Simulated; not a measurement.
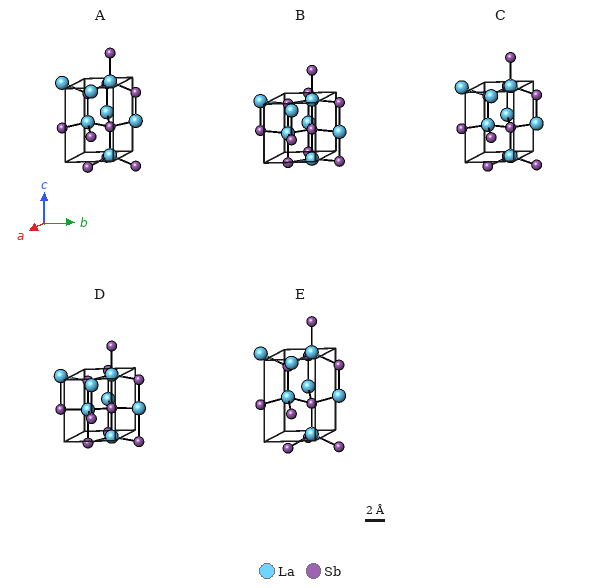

5 geometries from one relaxation of a crystal of LaSb (built on the wurtzite type), in shuffled order. A ball-and-stick model of the cell of the calculation, seen slightly off an axis.

Level of theory: DFT, PBE, plane waves, PAW. Set-up: plane-wave cutoff 420 eV; k-point mesh 6 × 6 × 4; occupations fermi dirac; smearing width 0.02 eV; no spin polarisation; cell and atoms relaxed; force threshold 0.005 eV/Å.

Question: Put them in the order of the run, from the start to the converged end.

Answer: E, A, C, D, B. They are steps 0, 2, 3, 5, 9, at +447 meV per atom, +244 meV per atom, +209 meV per atom, +55.3 meV per atom relative to the last. The largest moves relative to the cell, 0.41 Å, are those of La and Sb atoms. By element the largest moves are Sb 0.41 Å, La 0.41 Å. Cell: a = b 5.511 → 5.560 Å (+0.9 %), c 8.999 → 6.485 Å (−27.9 %). Volume −26.6 %. Among the contacts that change: La–Sb 5.624 → 3.243 Å, La–Sb 3.375 → 3.210 Å, La–Sb 3.375 → 3.242 Å. New near contacts form, among them: La–Sb (5.62 → 3.24 Å). Bond angles that change, for instance: Sb–La–Sb 109.5° → 90.0°, La–Sb–La 109.5° → 90.0°, Sb–La–Sb 109.5° → 120.0°. The space group (tolerance 0.01 Å) goes from P6_3mc (No. 186) to P6_3/mmc (No. 194). After 8 accepted moves (9 points after the start) the energy has fallen by 447 meV per atom. Largest force component: 0.086 eV/Å at the start, 0.00054 eV/Å at the end. Pressure: −4.49 GPa at the start and 0.02 GPa at the end. At 1 point the geometry stayed and the basis and grid were re-selected for the new cell (energy shift of 0.5 meV per atom at most each time).

Time and hardware: the PBE relaxation behind this (4 atoms in its input) took 79 s on 2 threads of Arm Neoverse V1, with a peak memory of 0.52 GiB. The command was `dft run input.yaml --threads 2 --pin off --max-ram 2211MiB --backend cpu --events-out ev --progress --plain --runs-dir out`. The host was shared, so the time is rough. The program was a development build.
